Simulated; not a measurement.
**What a change does: single-point calculation on KCuF3**

System: KCuF3 (Pm-3m, 5 atoms in the cell).
Method of run A: DFT, PBE, plane waves, PAW, Ueff = 6.22 eV on Cu d, spin-polarised.

The structure is a generated one, with these elements put on the sites of a known structure type; it need not be a known phase. Text and figures count atoms from 1; the logs count them from 0 in places.

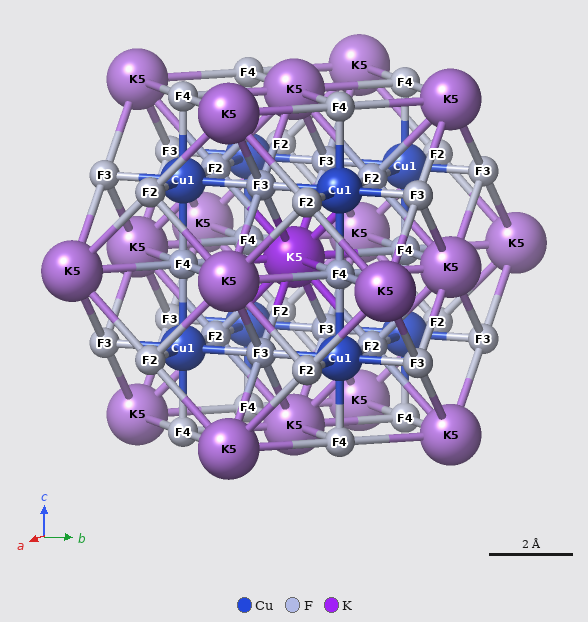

**Figure 1.** The structure as given in the input (ball-and-stick view of the cell of the calculation, seen slightly off an axis; neighbours outside the cell are drawn fainter; atoms are numbered from 1 in the order of the input).

The input, run A:
```yaml
crystal:
  lattice:
    - [4.11043147, 0.0, 0.0]
    - [0.0, 4.11043147, 0.0]
    - [0.0, 0.0, 4.11043147]
  atoms:
    - { symbol: Cu, position: [0.0, 0.0, 0.0], spin: 0.9 }
    - { symbol: F, position: [0.5, 0.0, 0.0] }
    - { symbol: F, position: [0.0, 0.5, 0.0] }
    - { symbol: F, position: [0.0, 0.0, 0.5] }
    - { symbol: K, position: [0.5, 0.5, 0.5] }
kpoints:
  mp_grid: { grid: [5, 5, 5], shift: [0, 0, 0] }
magnetization:
  spin_polarized: true
scf:
  occupations: { method: fermi_dirac }
  mixing: { preconditioner: none }
hamiltonian:
  pseudopotentials: { kind: paw }
  xc: pbe
  hubbard:
    projectors: all-electron-ortho-atomic
    sites: [{ species: Cu, l: d, u_eff: 6.22 }]
basis:
  ecutwfc: 420
output:
  forces: true
  stress: true
  eigenvalues: true
  write_density: true
  write_potential: true
  elf: true
  volumetric_format: npy
```

Launched with:
```bash
dft run input.yaml --threads 1 --pin off --max-ram 2560MiB --backend cpu --events-out ev --progress --plain --runs-dir out
```

Hardware: 1 thread of an Arm (aarch64) CPU, shared host.

Output, shortened to warnings, some set-up lines, iterations and results (run A):
```
Basis set: ecut = 420 eV, 1357 PW (Γ), exchange–correlation on 60×60×60 points (8 copies of the dense FFT grid, shifted against one another)
Symmetry: 48 space group operations
k-points: 10 of 125
Initial density: superposition of atomic densities (chi_scale 0.1, normalization cell, long waves kept (reshape's long-wave potential 0.00 eV rms))
[...]
SCF iter   1: F=—  HF=-10596.779654 eV  |F-HF|=—  |Δ(HF+E_count)|=         —  Δρ=1.62e-1 (↑9.22e-2 ↓1.62e-1)  dr2=3.17e1  dr2_m=1.69e0  M=0.126 μB ∫|m|=0.133 μB  β_m=0.30  …
SCF iter   2: F=—  HF=-10589.151168 eV  |F-HF|=—  |Δ(HF+E_count)|=    7.63e0  Δρ=4.95e-2 (↑4.95e-2 ↓3.40e-2)  dr2=2.97e0  dr2_m=8.25e-2  M=0.556 μB ∫|m|=0.561 μB  β_m=0.30  …
SCF iter   3: F=—  HF=-10588.456446 eV  |F-HF|=—  |Δ(HF+E_count)|=   6.95e-1  Δρ=2.95e-2 (↑1.69e-2 ↓2.95e-2)  dr2=4.35e-1  dr2_m=1.98e-1  M=0.417 μB ∫|m|=0.421 μB  β_m=0.30  …
SCF iter   4: F=—  HF=-10588.454511 eV  |F-HF|=—  |Δ(HF+E_count)|=   1.94e-3  Δρ=1.33e-2 (↑1.33e-2 ↓8.12e-3)  dr2=1.10e-1  dr2_m=2.91e-2  M=0.543 μB ∫|m|=0.547 μB  β_m=1.00  …
SCF iter   5: F=—  HF=-10588.524635 eV  |F-HF|=—  |Δ(HF+E_count)|=   7.01e-2  Δρ=6.41e-3 (↑3.27e-3 ↓6.41e-3)  dr2=2.12e-2  dr2_m=6.37e-3  M=0.617 μB ∫|m|=0.626 μB  β_m=1.00  …
[... 45 lines ...]
SCF iter   2: F=—  HF=-10589.002610 eV  |F-HF|=—  |Δ(HF+E_count)|=   9.93e-8  Δρ=1.03e-5 (↑9.60e-6 ↓1.03e-5)  dr2=1.83e-7  dr2_m=2.43e-9  M=1.000 μB ∫|m|=1.022 μB  …
SCF iter   3: F=-10589.002610 eV  HF=-10589.002610 eV  |F-HF|=8.09e-10  |Δ(HF+E_count)|=   2.43e-8  Δρ=9.46e-7 (↑7.50e-7 ↓9.46e-7)  dr2=1.09e-9  dr2_m=1.07e-10  M=1.000 μB …
SCF iter   1: F=—  HF=-10589.002610 eV  |F-HF|=—  |Δ(HF+E_count)|=         —  Δρ=2.46e-6 (↑2.15e-6 ↓2.46e-6)  dr2=2.46e-9  dr2_m=2.11e-9  M=1.000 μB ∫|m|=1.022 μB  …
SCF iter   2: F=—  HF=-10589.002610 eV  |F-HF|=—  |Δ(HF+E_count)|=   8.87e-8  Δρ=1.02e-5 (↑9.34e-6 ↓1.02e-5)  dr2=1.76e-7  dr2_m=2.55e-9  M=1.000 μB ∫|m|=1.022 μB  …
SCF iter   3: F=-10589.002610 eV  HF=-10589.002610 eV  |F-HF|=9.95e-10  |Δ(HF+E_count)|=   1.48e-8  Δρ=1.09e-6 (↑7.38e-7 ↓1.09e-6)  dr2=1.29e-9  dr2_m=1.23e-10  M=1.000 μB …
an SCF along what the orbitals of the run's state read of its open shells (or to have them read: on a GPU, or by another smearing), with 44 of the crystal's symmetry operations given up (39 k-points in place of 10), reached no lower state that the run goes on to. This is no proof of a minimum
SCF converged after 2 iterations
Stability not told: the SCF's own minimisation came to no verdict on its close; the lowest value that the minimisation read is 3.2e-2 (residual 8.2e-4): no lower mode is shown, and none is ruled out
Magnetization: 1.0000 μB (25.0000 up, 24.0000 down)
Absolute magnetization: 1.0144 μB (∫|ρ↑−ρ↓|, with the PAW one-centre terms)
Spin contamination: 0.0004 ħ² per cell (⟨S²⟩ above its minimum at these occupations)
Per-site moments (μB) at R_I (Å): [(0.8519635833442708, 0.8477764906875), (0.022659749842708618, 0.8477764906875), (0.022767432174090576, 0.8477764906875), (0.07451739935759262, 0.8477764906875), (-0.00032443765909189224, 1.1989370109913304)]
Free energy (F): -10589.002610 eV
Harris-Foulkes:  -10589.002610 eV  (|F-HF|=3.64e-10)
Internal energy: -10589.002192 eV  (E = F + TS)
E sigma→0 (E₀):  -10589.002401 eV
Entropy (-TS):   -0.000419 eV (-0.084 meV/atom)
Fermi energy:    4.906369 eV
--- Per-component energies (eV) ---
  E_band       = -764.810527
  E_kinetic    = 1166.186786
  E_local      = -8019.307137  (includes V_loc(G=0)·N_el)
  E_nonlocal   = 620.190281
  E_hartree    = 3374.205432
  E_xc         = -462.391160
  E_vxc        = -584.847834  (∫ρ·V_xc dr)
  E_hubbard    = 0.518062  (on-site DFT+U / exact-exchange correction)
  E_vhub       = -27.320897  (the Hubbard potential's part of the band-sum identity)
  E_paw        = -3041.036935  (= ΣΔE_a)
  E_vpaw       = -668.129507  (= ΣTr[D̂ρ^β])
  E_aug_tail   = 0.006522  (compensation charges beyond the density's cutoff)
  E_ewald      = -4227.374044
  E_smearing   = -0.000419  (= −TS)
  E_closure    = 0.000000  (closes the sum)
  Σ components = -10589.002610   (vs F -10589.002610, Δ=0.00e0)
--- Forces (eV/Å), atoms counted from 1 ---
  atom   1  Cu     0.00000000     0.00000000     0.00000000
  atom   2  F     -0.00000000     0.00000000     0.00000000
  atom   3  F     -0.00000000     0.00000000     0.00000000
  atom   4  F      0.00000000     0.00000000     0.00000000
  atom   5  K      0.00000000     0.00000000     0.00000000
  max |Σ_I F_I| component: 6.31e-30 eV/Å
--- Stress (GPa, compression-positive) ---
        2.360430       0.000000       0.000000
        0.000000       2.347631       0.000000
        0.000000       0.000000      -4.934032
  P = ⅓ Tr σ = -0.0753 GPa (-0.753 kbar)
Occupation matrices written to [file]
```

For run B the input was changed thus:
```diff
-  mixing: { preconditioner: none }
```

How does run B compare with run A?

Both reach the same energy, so the change doesn't alter the result.

Output, shortened to warnings, some set-up lines, iterations and results (run B):
```
Basis set: ecut = 420 eV, 1357 PW (Γ), exchange–correlation on 60×60×60 points (8 copies of the dense FFT grid, shifted against one another)
Symmetry: 48 space group operations
k-points: 10 of 125
Initial density: superposition of atomic densities (chi_scale 0.1, normalization cell, long waves kept (reshape's long-wave potential 0.00 eV rms))
[...]
SCF iter   1: F=—  HF=-10596.779654 eV  |F-HF|=—  |Δ(HF+E_count)|=         —  Δρ=1.62e-1 (↑9.22e-2 ↓1.62e-1)  dr2=3.17e1  dr2_m=1.69e0  M=0.126 μB ∫|m|=0.133 μB  β_m=0.30  …
SCF iter   2: F=—  HF=-10589.799278 eV  |F-HF|=—  |Δ(HF+E_count)|=    6.98e0  Δρ=6.32e-2 (↑3.66e-2 ↓6.32e-2)  dr2=4.80e0  dr2_m=6.20e-1  M=0.179 μB ∫|m|=0.185 μB  β_m=0.30  …
SCF iter   3: F=—  HF=-10588.676098 eV  |F-HF|=—  |Δ(HF+E_count)|=    1.12e0  Δρ=2.67e-2 (↑2.67e-2 ↓2.34e-2)  dr2=9.75e-1  dr2_m=1.96e-1  M=0.252 μB ∫|m|=0.256 μB  β_m=0.30  …
SCF iter   4: F=—  HF=-10588.593564 eV  |F-HF|=—  |Δ(HF+E_count)|=   8.25e-2  Δρ=1.38e-2 (↑1.17e-2 ↓1.38e-2)  dr2=2.45e-1  dr2_m=7.20e-2  M=0.286 μB ∫|m|=0.290 μB  β_m=0.30  …
SCF iter   5: F=—  HF=-10588.641939 eV  |F-HF|=—  |Δ(HF+E_count)|=   4.84e-2  Δρ=1.64e-2 (↑1.64e-2 ↓1.39e-2)  dr2=5.06e-1  dr2_m=4.29e-3  M=0.400 μB ∫|m|=0.404 μB  β_m=1.00  …
[... 44 lines ...]
SCF iter   3: F=—  HF=-10589.002610 eV  |F-HF|=—  |Δ(HF+E_count)|=   3.52e-5  Δρ=1.39e-5 (↑9.39e-6 ↓1.39e-5)  dr2=2.32e-7  dr2_m=9.64e-9  M=1.000 μB ∫|m|=1.022 μB  …
SCF iter   4: F=-10589.002610 eV  HF=-10589.002610 eV  |F-HF|=1.05e-9  |Δ(HF+E_count)|=   5.62e-8  Δρ=8.85e-7 (↑8.03e-7 ↓8.85e-7)  dr2=1.15e-9  dr2_m=3.31e-11  M=1.000 μB …
SCF iter   1: F=—  HF=-10589.002610 eV  |F-HF|=—  |Δ(HF+E_count)|=         —  Δρ=1.15e-6 (↑1.15e-6 ↓9.44e-7)  dr2=1.19e-9  dr2_m=7.39e-11  M=1.000 μB ∫|m|=1.022 μB  …
SCF iter   2: F=—  HF=-10589.002610 eV  |F-HF|=—  |Δ(HF+E_count)|=   5.08e-8  Δρ=9.84e-6 (↑9.05e-6 ↓9.84e-6)  dr2=1.64e-7  dr2_m=2.25e-9  M=1.000 μB ∫|m|=1.022 μB  …
SCF iter   3: F=-10589.002610 eV  HF=-10589.002610 eV  |F-HF|=2.14e-9  |Δ(HF+E_count)|=   4.32e-8  Δρ=1.28e-6 (↑8.05e-7 ↓1.28e-6)  dr2=1.69e-9  dr2_m=6.05e-11  M=1.000 μB …
an SCF along what the orbitals of the run's state read of its open shells (or to have them read: on a GPU, or by another smearing), with 44 of the crystal's symmetry operations given up (39 k-points in place of 10), reached no lower state that the run goes on to. This is no proof of a minimum
SCF converged after 2 iterations
Stability not told: the SCF's own minimisation came to no verdict on its close; the lowest value that the minimisation read is 3.7e-2 (residual 3.9e-4): no lower mode is shown, and none is ruled out
Magnetization: 1.0000 μB (25.0000 up, 24.0000 down)
Absolute magnetization: 1.0144 μB (∫|ρ↑−ρ↓|, with the PAW one-centre terms)
Spin contamination: 0.0004 ħ² per cell (⟨S²⟩ above its minimum at these occupations)
Per-site moments (μB) at R_I (Å): [(0.8519678407252085, 0.8477764906875), (0.022694602124205432, 0.8477764906875), (0.022729974755542892, 0.8477764906875), (0.07451527688383082, 0.8477764906875), (-0.0003243695009784708, 1.1989370109913304)]
Free energy (F): -10589.002610 eV
Harris-Foulkes:  -10589.002610 eV  (|F-HF|=7.97e-10)
Internal energy: -10589.002192 eV  (E = F + TS)
E sigma→0 (E₀):  -10589.002401 eV
Entropy (-TS):   -0.000418 eV (-0.084 meV/atom)
Fermi energy:    4.906411 eV
--- Per-component energies (eV) ---
  E_band       = -764.810521
  E_kinetic    = 1166.186551
  E_local      = -8019.305162  (includes V_loc(G=0)·N_el)
  E_nonlocal   = 620.189931
  E_hartree    = 3374.203940
  E_xc         = -462.391187
  E_vxc        = -584.847874  (∫ρ·V_xc dr)
  E_hubbard    = 0.518054  (on-site DFT+U / exact-exchange correction)
  E_vhub       = -27.320886  (the Hubbard potential's part of the band-sum identity)
  E_paw        = -3041.036796  (= ΣΔE_a)
  E_vpaw       = -668.128644  (= ΣTr[D̂ρ^β])
  E_aug_tail   = 0.006522  (compensation charges beyond the density's cutoff)
  E_ewald      = -4227.374044
  E_smearing   = -0.000418  (= −TS)
  E_closure    = -0.000000  (closes the sum)
  Σ components = -10589.002610   (vs F -10589.002610, Δ=0.00e0)
--- Forces (eV/Å), atoms counted from 1 ---
  atom   1  Cu     0.00000000     0.00000000     0.00000000
  atom   2  F     -0.00000000     0.00000000     0.00000000
  atom   3  F     -0.00000000     0.00000000     0.00000000
  atom   4  F      0.00000000     0.00000000     0.00000000
  atom   5  K      0.00000000     0.00000000     0.00000000
  max |Σ_I F_I| component: 3.94e-31 eV/Å
--- Stress (GPa, compression-positive) ---
        2.356163       0.000000       0.000000
        0.000000       2.351967       0.000000
        0.000000       0.000000      -4.934075
  P = ⅓ Tr σ = -0.0753 GPa (-0.753 kbar)
Occupation matrices written to [file]
```

The two runs side by side:

```csv
quantity,run A,run B
outcome,converged,converged
free energy per atom (eV),−2117.8005,−2117.8005
net moment of the cell (μB),1.00,1.00
absolute moment of the cell (μB),1.01,1.01
pressure (GPa),−0.08,−0.08
largest force (eV/Å),0.000,0.000
irreducible k-points,27,27
plane waves at Γ,1357,1357
wall time (shared host),2.6 min,2.3 min
```

For both runs: Warnings: no lower state was ruled out.
